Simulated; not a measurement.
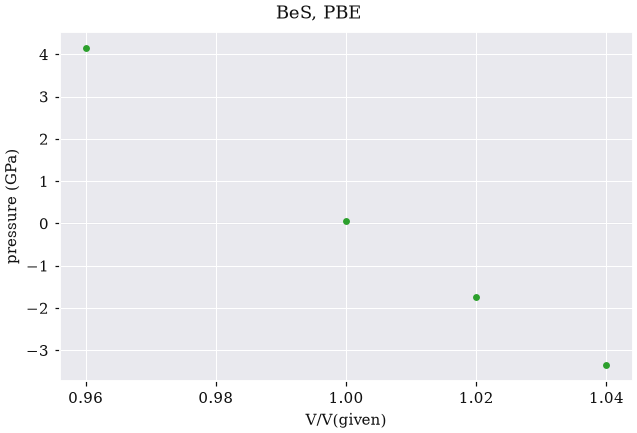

Plotted: pressure against V/V(given) for BeS, space group F-43m (No. 216) (cell built by us, not taken from a database).

Starting cell:
```cif
data_structure
_symmetry_space_group_name_H-M 'P 1'
_symmetry_Int_Tables_number 1
_cell_length_a 3.4474
_cell_length_b 3.4474
_cell_length_c 3.4474
_cell_angle_alpha 60.000
_cell_angle_beta 60.000
_cell_angle_gamma 60.000
_cell_volume 28.97
loop_
_atom_site_label
_atom_site_type_symbol
_atom_site_fract_x
_atom_site_fract_y
_atom_site_fract_z
_atom_site_occupancy
Be1 Be 0.00000 0.00000 0.00000 1
S1 S 0.25000 0.25000 0.25000 1
```

Method: periodic Kohn-Sham DFT of a crystal at fixed atoms, scaled to the stated factor times the given cell; pressure positive in compression. Level: PBE.

- method: frozen-core PAW
- relativity: scalar
- k mesh: 12×12×12
- occupations: Fermi–Dirac
- smearing width: 0.05 eV
- wave cutoff: 420 eV
- PAW set: soft_2

V(given) is 14.48 Å³/atom.

The point at V/V(given) 0.98 is left out of the plot. What does the calculation give there?

```csv
V/V(given),pressure (GPa)
0.98,1.999
```

Run times: 5 timed runs behind this (inputs of 2 atoms) took 2 to 23 s of wall time each (median 2 s), on one thread of AMD EPYC 7R43 (Zen 3). Launch command: `dft run input.yaml --threads 1 --pin off --max-ram 2048MiB --backend cpu --events-out ev --progress --plain --runs-dir out`. The hosts were shared with other jobs. The program was a development build.
